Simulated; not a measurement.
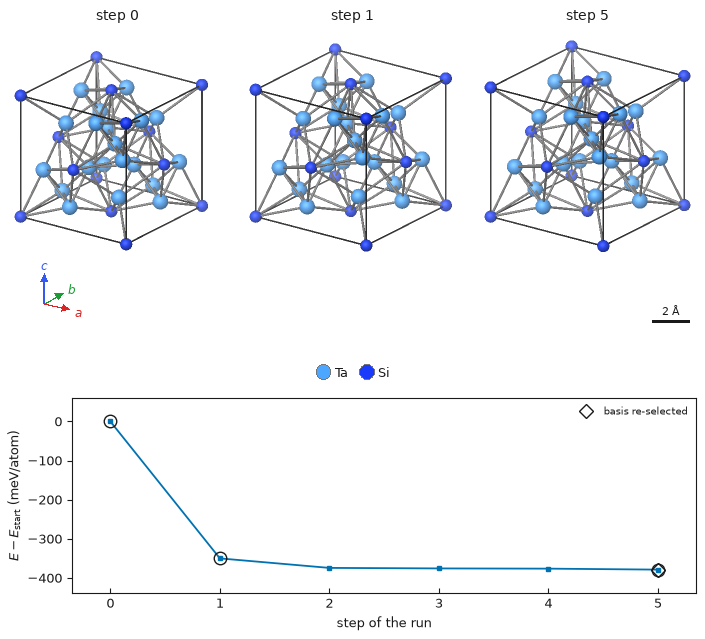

Frames of a relaxation of crystalline Ta5Si (a generated structure, set up in F-43m) (coarse preliminary run), marked on the history of the run. The picture is a ball-and-stick view of the conventional cell (4 times the calculation's cell), seen from a free direction. Lengths and directions refer to the drawn axes.

Level of theory: DFT PBE, scalar-relativistic, plane waves, PAW. Set-up: plane-wave cutoff 420 eV; k-point mesh 4 × 4 × 4; occupations gaussian; smearing width 0.1 eV; no spin polarisation; cell and atoms relaxed; force threshold 0.04 eV/Å; at most 70 steps.

### Describe the path.

The largest moves relative to the cell, 0.010 Å, are those of Ta atoms. Si stays in place. Cell: a = b = c 7.172 → 7.658 Å (+6.8 %). Volume +21.7 %. Among the contacts that change: Si–Ta 3.105 → 3.316 Å, Si–Ta 2.973 → 3.176 Å, Ta–Ta 2.973 → 3.173 Å, Ta–Ta 2.536 → 2.723 Å. The space group stays F-43m (No. 216). Over 4 accepted moves (5 points after the start) the energy falls by 379 meV per atom. The largest force component goes from 0.024 to 0.011 eV/Å. The pressure goes from 43.01 to 0.14 GPa. The SCF was repeated once at an unchanged geometry on a basis and grid sized afresh for the cell, which shifted the energy by 2.5 meV per atom at most. Energy changes below include the shifts from bases selected anew. From step 0 to 1: volume +15.3 %, energy −350 meV per atom. From step 1 to 5: volume +5.5 %, energy −28.7 meV per atom.

| step | E − E(0), meV/atom | largest force component, eV/Å | pressure, GPa | volume, Å³/atom | note |
| --- | --- | --- | --- | --- | --- |
| 0 | 0.00 | 0.0241 | 43.01 | 15.369 |  |
| 1 | -350.02 | 0.1272 | 8.76 | 17.729 |  |
| 2 | -374.35 | 0.0995 | 2.11 | 18.454 |  |
| 3 | -375.67 | 0.1397 | -0.36 | 18.772 |  |
| 4 | -376.23 | 0.0112 | 0.06 | 18.710 |  |
| 5 | -378.74 | 0.0110 | 0.14 | 18.710 | same geometry, new basis |

Timing: the PBE cell relaxation behind this (6 atoms in its input) took 20 s on one thread of Arm Neoverse V1, with a peak memory of 0.34 GiB. Launch command: `dft run input.yaml --threads 1 --pin off --max-ram 2560MiB --backend cpu --events-out ev --progress --plain --runs-dir out`. The host was shared, and the program was a development build.
